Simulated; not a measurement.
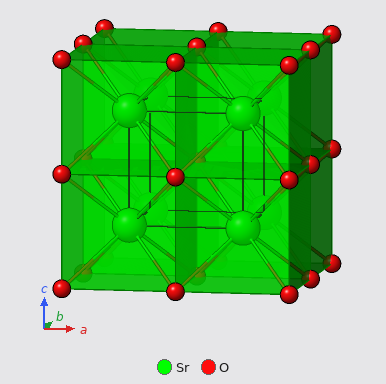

Drawn in the polyhedral manner and seen slightly off an axis. One conventional unit cell is framed, with atoms on its boundary repeated. Some atoms of the next cells are drawn as well.

SrO, caesium chloride (CsCl, B2) type, space group Pm-3m (No. 221), a = 3.103 Å, b = 3.103 Å, c = 3.103 Å, α = 90.00°, β = 90.00°, γ = 90.00°. The initial geometry was a structure type filled with these elements by a generator (whether the compound takes this form wasn't checked). Earlier steps of the study may have refined or changed the cell and positions. An electronic-structure calculation with the program was run on it.

This one geometry was computed with an electronic-structure code (DFT, plane waves, PAW) at six levels of theory: LDA, r2SCANh, PBE with spin-orbit coupling, r2SCAN, HSE06 and r2SCAN0. It was relaxed beforehand with r2SCAN.

**Which level gives the highest pressure at this volume, and what does that say about its equilibrium volume?**

Highest: PBE with spin-orbit coupling (2.8 GPa), which points to the largest equilibrium volume. Lowest, with the smallest volume: LDA (-6.1 GPa). Levels within 0.5 GPa of each other can't be told apart.

**How does the band gap change with the level of theory?**

LDA: a gap of 2.67 eV, indirect; PBE with spin-orbit coupling: a gap of 2.81 eV, indirect; r2SCAN: a gap of 3.31 eV, indirect; r2SCANh: a gap of 4.14 eV, indirect; HSE06: a gap of 4.33 eV, indirect; r2SCAN0: a gap of 5.42 eV, indirect.

**Collect the results in a table.**

| level | cutoff (eV) | k-mesh of the run's cell | gap (eV) | pressure (GPa) |
| --- | --- | --- | --- | --- |
| LDA | 420 | 8×8×8 | 2.67 | -6.1 |
| r2SCANh | 500 | 6×6×6 | 4.14 | -0.7 |
| PBE with spin-orbit coupling | 420 | 8×8×8 | 2.81 | 2.8 |
| r2SCAN | 500 | 8×8×8 | 3.31 | 0.0 |
| HSE06 | 420 | 6×6×6 | 4.33 | -0.3 |
| r2SCAN0 | 500 | 6×6×6 | 5.42 | -1.8 |

Gaps are taken on the k-mesh or band path of each run.

Cost: 6 timed runs behind this (inputs of 2 atoms) took 0.67 to 25 s of wall time each (median 8.3 s), on 2 threads of Arm Neoverse V2. For example: LDA single point, 0.67 s; r2SCAN single point, 1.3 s; HSE06 single point, 14 s; r2SCANh single point, 25 s; r2SCAN0 single point, 25 s. Launch command: `dft run input.yaml --threads 2 --pin off --max-ram 2211MiB --backend cpu --events-out ev --progress --plain --runs-dir out`. Each time covers all that its run computed. The hosts were shared with other jobs. The program was a development build.
